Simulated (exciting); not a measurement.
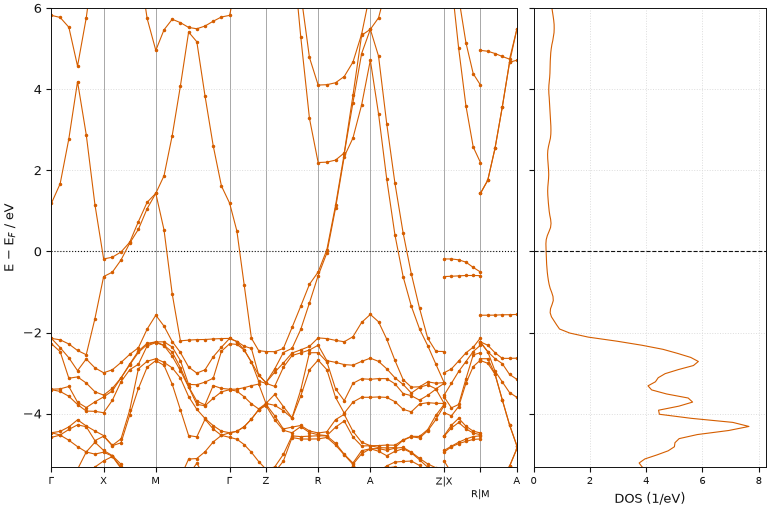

Band structure and density of states. Energies are counted from the Fermi level.

Q: What lattice type does the k path imply?

A: A primitive tetragonal lattice: the path Γ–X–M–Γ–Z–R–A–Z|X–R|M–A runs through the special points of its Brillouin zone.

The material is AuAg, space group P4/mmm (No. 123), 2 atoms in the cell; a = 2.918 Å, c = 4.190 Å (tetragonal axes).

Computed with exciting: optB88 exchange with PBE correlation, all-electron LAPW+lo, shipped species files, valence relativity iora*, no spin polarisation, no spin-orbit coupling, 9×9×6 k mesh, Fermi-Dirac smearing of 0.05 eV.

Q: Metal, semiconductor or insulator?

A: A metal: 2 bands cross the Fermi level along this path.

Q: Which levels at A lie nearest to the Fermi level?

A: At A the nearest levels lie 1.55 eV below and 4.71 eV above the Fermi level.

Q: On which lines of the path do bands cross the Fermi level?

A: Bands cross the Fermi level on Γ–X, X–M, M–Γ, Γ–Z, R–A and A–Z, and not on Z–R, X–R and M–A.

Q: What is the density of states at the Fermi level?

A: The density of states at the Fermi level is about 0.45 per eV and cell (mean within 0.25 eV), or 0.22 per atom.

Spin-orbit coupling is left out, which matters for Au. The cell was built by a generator and needn't be a form met in nature. Bands are joined in order of energy, so crossings between the computed points show as kinks or gaps.

The exciting run behind this (2 atoms in its input) took 2.1 min of wall time on one thread of Arm Neoverse V1. Command: `OMP_NUM_THREADS=1 exciting_smp`. The host was shared, so the time is rough.
